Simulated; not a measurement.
## Electronic structure of Zn3CdTe4 in real space

Input

```
crystal:
  lattice:
    - [4.4408876, 0.0, 0.0]
    - [0.0, 4.4408876, 0.0]
    - [0.0, 0.0, 12.6147679]
  atoms:
    - { symbol: Zn, position: [0.0, 0.0, 0.75958] }
    - { symbol: Zn, position: [0.5, 0.5, 0.0] }
    - { symbol: Zn, position: [0.0, 0.0, 0.24042] }
    - { symbol: Cd, position: [0.5, 0.5, 0.5] }
    - { symbol: Te, position: [0.5, 0.0, 0.879821] }
    - { symbol: Te, position: [0.0, 0.5, 0.120179] }
    - { symbol: Te, position: [0.5, 0.0, 0.359905] }
    - { symbol: Te, position: [0.0, 0.5, 0.640095] }
basis:
  ecutwfc: 420
kpoints:
  mp_grid: { grid: [6, 6, 2] }
hamiltonian:
  xc: pbe
scf:
  occupations: { method: fixed }
output:
  forces: true
  stress: true
  eigenvalues: true
  write_density: true
  write_potential: true
  elf: true
  volumetric_format: npy
relax:
  adjacent_minimum: "off"
  f_tol: 0.001
  max_steps: 60
  cell: { stress_tol: 0.01 }
```

Launched as:

```sh
dft run input.yaml --threads 4 --pin off --max-ram 8192MiB --backend cpu --events-out ev --progress --plain --runs-dir out
```

Below, planes, directions and counts refer to the conventional cell (a = 4.44 Å, b = 4.44 Å, c = 12.63 Å, α = 90.00°, β = 90.00°, γ = 90.00°).

The fields are those of the run's last geometry, not of the input's.

Space group P-4m2; a structure generated by program, which may or may not match a known phase.

These are results of DFT PBE, scalar-relativistic, plane waves, PAW, not measurements.

The density is the valence pseudo-density of a PAW calculation; it isn't the true density close to the nuclei.

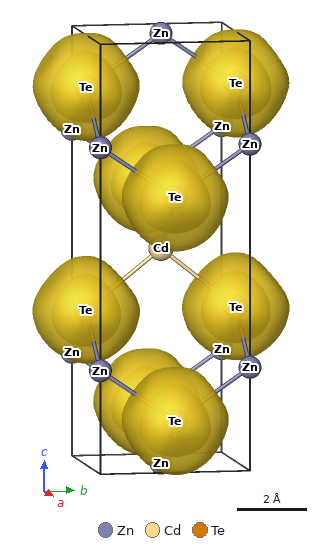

Figure 1. Isosurface of the electron localisation function at 0.55 (yellow), seen slightly off an axis. Only the valence region is drawn (cores and ρ < 0.01 e/Å³ removed). Sticks mark near contacts.

Identify the bonds, lone pairs and shells in this picture.

The surface consists of four regions wrapped around Te (the valence shell of each), counted in one cell of 8 atoms. Regions shared between cells count once. Along the contacts the grid gives the following. Zn–Te (2.68 Å): the ELF peaks at about 0.70 in the valence shell of Te, 1.2 Å from its nucleus, and is about 0.65 at the midpoint. Cd–Te (2.84 Å): the ELF is about 0.50 at the midpoint.

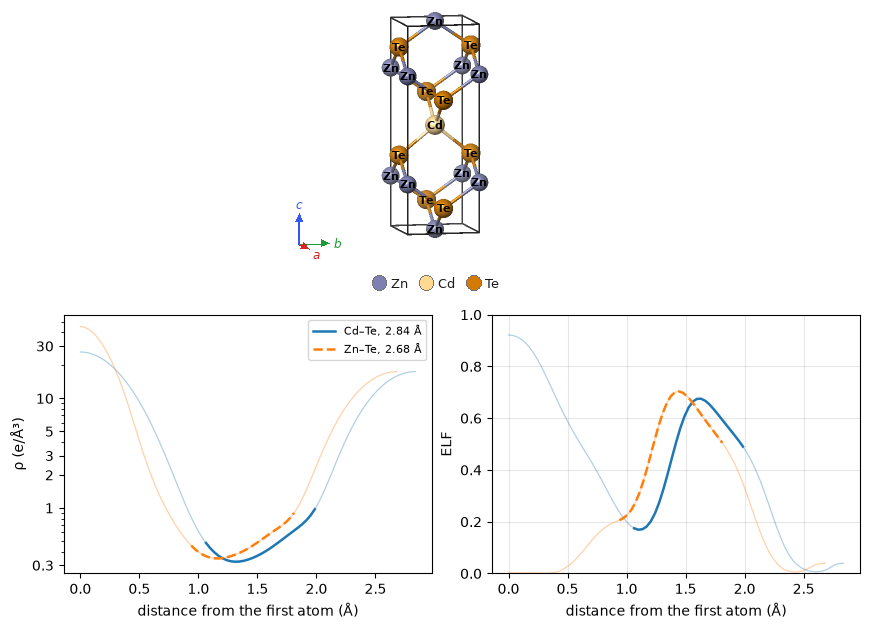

Figure 2. Valence electron density and electron localisation function along straight lines between neighbouring atoms. Thin, pale parts lie inside the atomic spheres. The structure is drawn too.

What can be read from the curves?

Cd–Te (2.84 Å): ρ is about 0.34 e/Å³ halfway; the ELF is about 0.50 at the midpoint.
Zn–Te (2.68 Å): ρ at the midpoint is about 0.39 e/Å³, with its minimum of 0.35 e/Å³ about 1.2 Å from Zn; the ELF peaks at about 0.70 in the valence shell of Te, 1.2 Å from its nucleus, and is about 0.65 at the midpoint.

Does the calculation give a band gap?

It is gapped, with a Kohn–Sham gap of 0.88 eV at the computed k-points, an upper bound to the gap of this method.

The PBE cell relaxation behind this (8 atoms in its input) took 35 s of wall time on 4 threads of Arm Neoverse V2, with a peak memory of 0.82 GiB. The host was shared, and the program was a development build.
